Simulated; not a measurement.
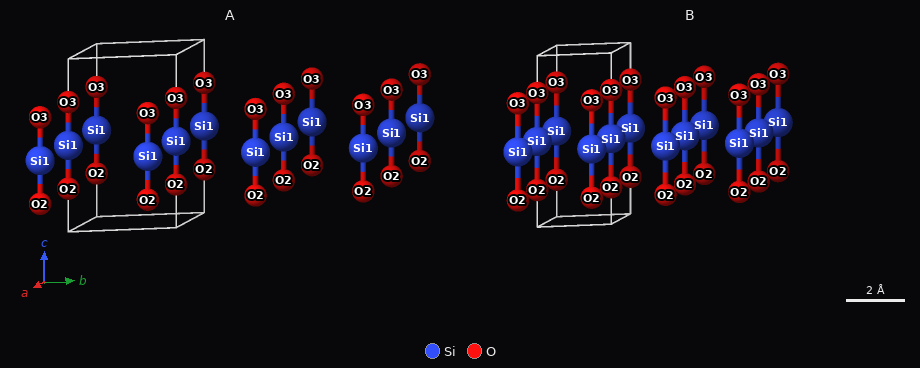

Two geometries of a crystal of SiO$_{2}$ (a generated structure, set up in P6/mmm) (coarse preliminary run), drawn at one scale. One is the start of a relaxation, the other its converged end. Style: ball-and-stick. Shown: the cell of the calculation, repeated 2 × 3 × 1 with one cell outlined, slightly off an axis.

Level of theory: DFT PBE+D3(BJ), scalar-relativistic, plane waves, PAW. (plane-wave cutoff 420 eV; k-point mesh 6 × 6 × 4; occupations gaussian; smearing width 0.1 eV; collinear spin; cell and atoms relaxed; force threshold 0.04 eV/Å; at most 70 steps)

### Which geometry has the lower energy?

Structure A is the relaxed one. After 19 accepted moves (24 points after the start) the energy has fallen by 759 meV per atom. The largest force component goes from 2.6 to 0.025 eV/Å. Pressure: −5.38 GPa at the start and 0.24 GPa at the end. The SCF was repeated 5 times at an unchanged geometry on a basis and grid sized afresh for the cell, which shifted the energy by 79.9 meV per atom at most. The largest moves relative to the cell, 0.20 Å, are those of O2 and O3. O3 goes along −c. Si stays in place. The volume changes by +115.0 %, with a = b 2.670 → 3.894 Å (+45.9 %), c 6.031 → 6.091 Å (+1.0 %). Among the contacts that change: Si1–Si1 2.670 → 3.894 Å, Si1–O2 1.710 → 1.523 Å. The space group stays P6/mmm (No. 191). The program noted that the starting moments weren't kept. Cost: 30 s on 1 thread of Intel(R) Xeon(R) 6975P-C (Granite Rapids), with other jobs on the host, peak memory 0.38 GiB.
